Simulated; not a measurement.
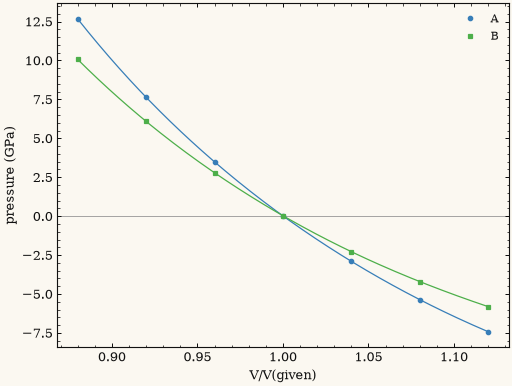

Plotted: pressure against V/V(given), with one curve for each functional, for Ta (space group Fd-3m). The labels are replaced by letters. In alphabetical order the cases are: BLYP; LDA.

Method: plane-wave DFT, scalar-relativistic PAW made under PBE with cores redone for the functional, no dispersion; the given relaxed cell is scaled uniformly, energy at zero smearing counts from the unscaled cell, pressure at the given Fermi-Dirac smearing is positive in compression. All runs: no spin polarisation.

```
       setting     value
   wave cutoff    420 eV
smearing width    0.1 eV
        k mesh  10×10×10
```

Which letter stands for which functional?

Answer. A: LDA; B: BLYP.

Timing: 14 timed runs behind this (inputs of 2 atoms) needed 0.85 to 1.6 s of wall time each (median 1.1 s), on 2 threads of Arm Neoverse V2 or Intel Xeon Platinum 8375C (Ice Lake). The hosts were shared, and the program was a development build.
